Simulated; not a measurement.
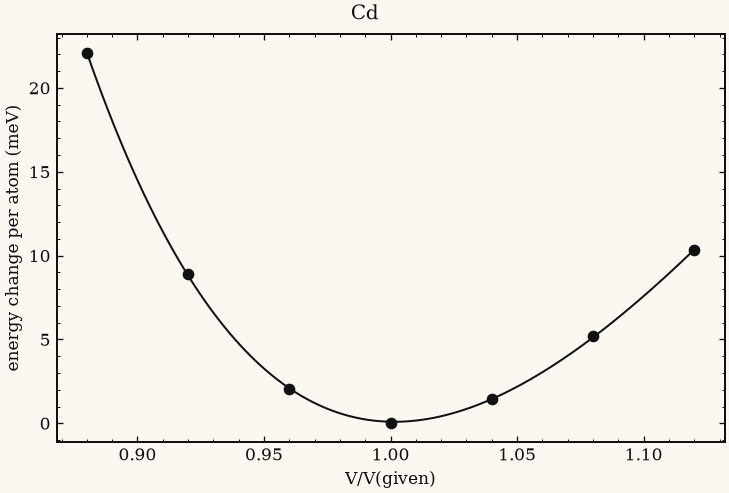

The plot gives the computed energy change per atom against V/V(given) for Cd, space group Fd-3m (No. 227).

The given structure:
```xyz
2
Lattice="0.0000 3.4351 3.4351 3.4351 0.0000 3.4351 3.4351 3.4351 0.0000" Properties=species:S:1:pos:R:3 pbc="T T T"
Cd    0.8588    0.8588    0.8588
Cd    6.0115    6.0115    6.0115
```

Calculation: plane-wave DFT, scalar-relativistic PAW made under PBE with cores redone for the functional, no dispersion; the given relaxed cell is scaled uniformly, energy at zero smearing counts from the unscaled cell, pressure at the given Fermi-Dirac smearing is positive in compression. Level: revPBE, no spin polarisation.

wave cutoff 420 eV; smearing width 0.1 eV; k mesh 9×9×9.

V(given) is 40.54 Å³/atom.

This calculation gives: equilibrium volume 40.60 Å³/atom and bulk modulus 8.1 GPa.

Now the level changes from revPBE to PBEsol, each curve being scaled from that level's own relaxed cell. The second calculation uses k mesh 10×10×10. What happens?

The equilibrium volume falls from 40.60 to 33.54 Å³/atom (−17 %) and the bulk modulus rises from 8.1 to 22.0 GPa (+172 %).

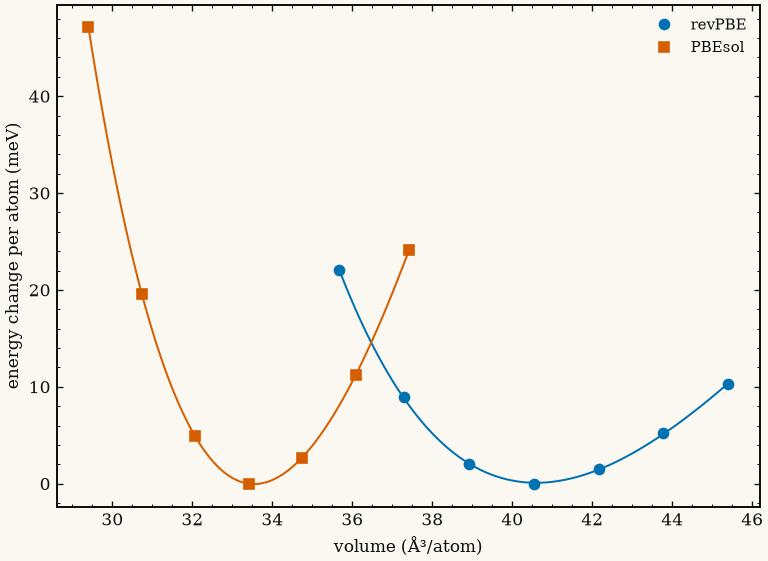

The two results together.

V0 and the bulk modulus come from third-order Birch–Murnaghan fits.

Wall times with 2 atoms in the input: PBEsol equation of state (7 runs), 1.5 to 2.4 s each on 2 threads (processor not recorded); revPBE equation of state (7 runs), 1.6 to 2.5 s each on 2 threads of Arm Neoverse V1. The times give a sense of scale, and aren't a controlled comparison. Some hosts were shared, so the times are rough. The program was a development build.
